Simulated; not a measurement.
Ta₇N₈

Ta₇N₈, 60 atoms, a = 8.73 Å, b = 8.73 Å, c = 8.73 Å, α = 90.00°, β = 90.00°, γ = 90.00°.

Space group Fm-3m; a generated structure, not necessarily the stable one; computed without spin polarisation.

The calculation used DFT PBE, scalar-relativistic, plane waves, PAW.

> Predict the valence pseudo-density and electron localisation function between the atoms.

Ta–N (2.18 Å): the density is about 0.56 e/Å³ at the midpoint; the ELF peaks at about 0.80 in the valence shell of N, 0.7 Å from its nucleus, and is about 0.15 at the midpoint; no localised pair shows between them.
Ta–Ta (3.09 Å): ρ at the midpoint is about 0.24 e/Å³; the ELF is about 0.20 at the midpoint: no shared electron pair shows on this line.

> Does the calculation give a band gap?

It has no gap at the Fermi level in this calculation; for some compounds with open d or f shells that is a failure of the functional, or of the magnetic order tried, and not a property.

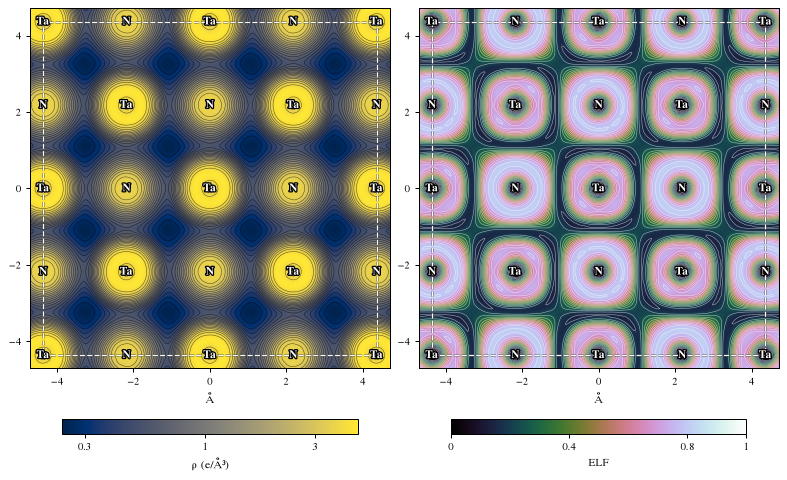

Computed valence pseudo-density and electron localisation function on the (010) plane of the conventional cell, in this order. 

Core electrons are frozen (PAW), and the valence fields are smoothed inside the atomic spheres.

Run time: the PBE cell relaxation behind this (15 atoms in its input) took 83 s on 8 threads of Intel Xeon Platinum 8259CL (Skylake/Cascade Lake), with a peak memory of 1.5 GiB. Launch command: `dft run input.yaml --threads 8 --pin off --max-ram 24576MiB --backend cpu --events-out ev --progress --plain --runs-dir out`. The host was shared, and the program was a development build.
